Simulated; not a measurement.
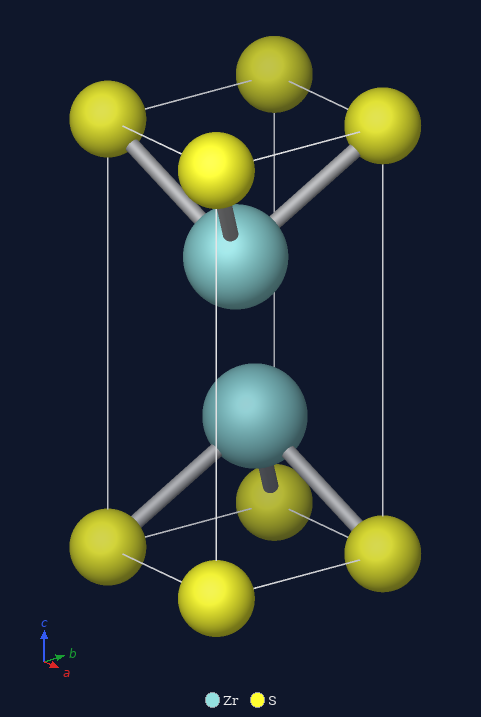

A ball-and-stick rendering, viewed slightly off an axis. One conventional unit cell is framed, with atoms on its boundary repeated. Cell: a = 3.55 Å, b = 3.55 Å, c = 5.60 Å, α = 90.00°, β = 90.00°, γ = 120.00°.

Its origin is a structure type filled with these elements by a generator (whether the compound takes this form wasn't checked). Earlier steps of the study, as a rule a relaxation of our own, may have changed the cell and positions, so they can lie some per cent off the listed ones. It was run through an electronic-structure code as a DFT input.

Notes on the structure:

Answer. The material is Zr₂S. The lattice is primitive hexagonal and the space group P-3m1 (No. 164). Cell content 2 Zr, 1 S; Z = 1. Zr bonds to three S in a trigonal pyramidal arrangement at about 2.6 Å. Each S atom is coordinated by six Zr in an octahedral arrangement at about 2.6 Å. Some metal-metal contacts may not be counted. The contacts within bonding distance build Zr2S layers parallel to (001).

Electronic-structure method: DFT PBEsol, scalar-relativistic, plane waves, PAW. Parameters: plane waves to 420 eV, 18×18×8 k-points, Gaussian smearing of 0.1 eV, no spin polarisation.

Is it conducting or gapped at this level?

Answer. No gap: in this calculation bands cross the Fermi level.

State the Bader charges by element.

Answer. Zr +0.76 e; S -1.53 e.

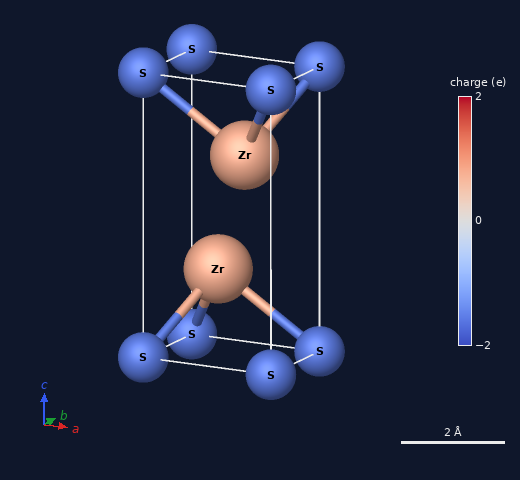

The atoms coloured by those charges. The run's cell of 3 atoms is drawn.

Is the structure in equilibrium?

Answer. No. The largest force is 0.19 eV/Å, on Zr. The pressure is -4.3 GPa, so the cell would contract.

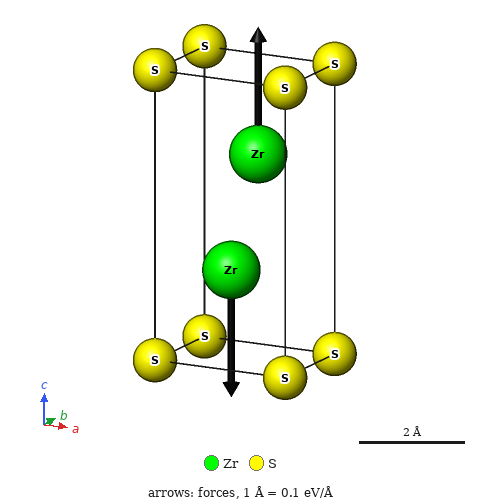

The forces as arrows. The run's cell of 3 atoms is drawn.

Cost: a run of the PBEsol single point behind this (3 atoms in its input) took 60 s of wall time on one thread of Arm Neoverse V2, with a peak memory of 0.65 GiB. The command was `dft run input.yaml --threads 1 --pin off --max-ram 2560MiB --backend cpu --events-out ev --progress --plain --runs-dir out`. The host was shared, and the program was a development build.
